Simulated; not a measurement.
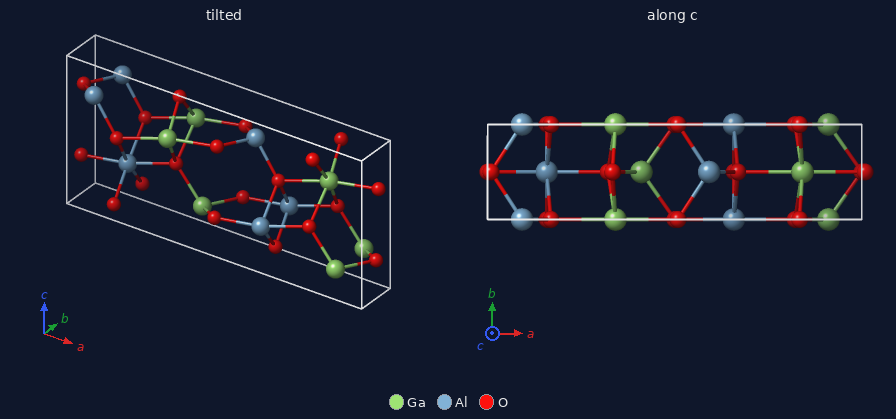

Structure drawing (ball-and-stick), viewed slightly off an axis and along the c axis. The wireframe shows the conventional unit cell.

AlGaO₃, space group Cm (No. 8), a = 12.056 Å, b = 2.972 Å, c = 5.710 Å, α = 90.00°, β = 103.83°, γ = 90.00°. The starting point was a structure type filled with these elements by a generator (whether the compound takes this form wasn't checked). Earlier steps of the study, as a rule a relaxation of our own, may have changed the cell and positions, so they can lie some per cent off the listed ones. The program was used for an electronic-structure calculation on it.

This one geometry was computed with an electronic-structure code (DFT, plane waves, PAW) at five levels of theory: r2SCAN, PBE0, PBE with spin-orbit coupling, PBE and HSE06. It was relaxed beforehand with r2SCAN.

> Which level gives the highest pressure at this volume, and what does that say about its equilibrium volume?

Highest: PBE with spin-orbit coupling (7.5 GPa) and PBE (7.5 GPa), which points to the largest equilibrium volume. Lowest, with the smallest volume: r2SCAN (0.0 GPa), PBE0 (-0.3 GPa) and HSE06 (-0.2 GPa). Levels within 0.5 GPa of each other can't be told apart.

> How does the band gap change with the level of theory?

PBE with spin-orbit coupling: a gap of 3.28 eV, indirect; PBE: a gap of 3.28 eV, indirect; r2SCAN: a gap of 3.97 eV, indirect; HSE06: a gap of 5.10 eV, indirect; PBE0: a gap of 5.84 eV, indirect.

> Collect the results in a table.

| level | cutoff (eV) | k-mesh of the run's cell | gap (eV) | pressure (GPa) |
| --- | --- | --- | --- | --- |
| r2SCAN | 500 | 8×8×6 | 3.97 | 0.0 |
| PBE0 | 420 | 6×6×4 | 5.84 | -0.3 |
| PBE with spin-orbit coupling | 420 | 8×8×6 | 3.28 | 7.5 |
| PBE | 420 | 8×8×6 | 3.28 | 7.5 |
| HSE06 | 420 | 6×6×4 | 5.10 | -0.2 |

Gaps are taken on the k-mesh, the band path or extra points of each run.

Time and hardware: 5 timed runs behind this (inputs of 10 atoms) took 5.2 s to 2.4 min of wall time each (median 31 s), on 4 threads of AMD EPYC 9R45 (Zen 5). Of these: PBE band structure, 5.2 s; r2SCAN single point, 11 s; PBE0 single point, 2.4 min; HSE06 single point, 2.4 min. Launch command: `dft run input.yaml --threads 4 --pin off --max-ram 6451MiB --backend cpu --events-out ev --progress --plain --runs-dir out`. Each time covers all that its run computed. The hosts were shared with other jobs. The program was a development build.
